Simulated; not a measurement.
Start from this file.

```
In O
1.0
     3.42059    0.00000    0.00000
    -1.71030    2.96232    0.00000
     0.00000    0.00000    6.09377
In O
2 3
Direct
  0.33333 0.66667 0.23717
  0.66667 0.33333 0.76283
  0.00000 0.00000 0.00000
  0.33333 0.66667 0.65419
  0.66667 0.33333 0.34581
```

Q: Describe what this structure looks like.

A: The formula is In2O3. The atoms follow space group P-3m1 (No. 164); the Bravais lattice is primitive hexagonal. Atoms per cell: 5 (2 In, 3 O). Each In atom has seven O at 2.08 to 2.54 Å around it. O takes two kinds of site: 1a with six In in an octahedral arrangement at 2.45 Å; 2d with four In in a distorted tetrahedral arrangement at 2.08 to 2.54 Å. The bonds build a three-dimensional framework.

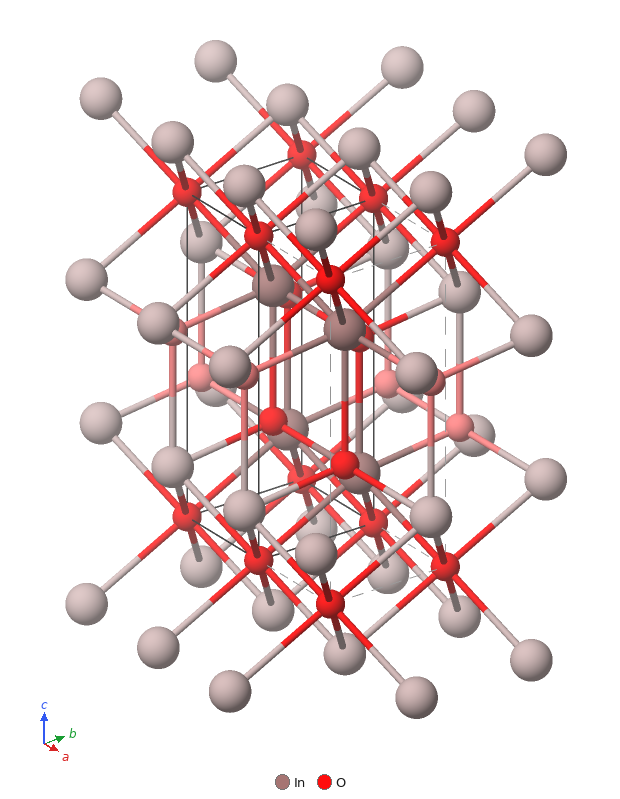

View slightly off an axis, drawn as a ball-and-stick model. Solid lines give the conventional unit cell, repeated here 2×1×1 times. Outside the box, the atoms bonded to those within are drawn, in fainter colours.

The structure comes from a textbook structure type filled with these elements (whether it is the usual form wasn't checked). The geometry was optimised with the program, DFT r2SCAN, scalar-relativistic, plane waves, PAW.

Cost: the r2SCAN cell relaxation behind this (5 atoms in its input) took 35 s of wall time on one thread of Intel Xeon 6975P-C (Granite Rapids), with a peak memory of 0.64 GiB. Command: `dft run input.yaml --threads 1 --pin off --max-ram 2560MiB --backend cpu --events-out ev --progress --plain --runs-dir out`. The host was shared with other jobs. The program was a development build.
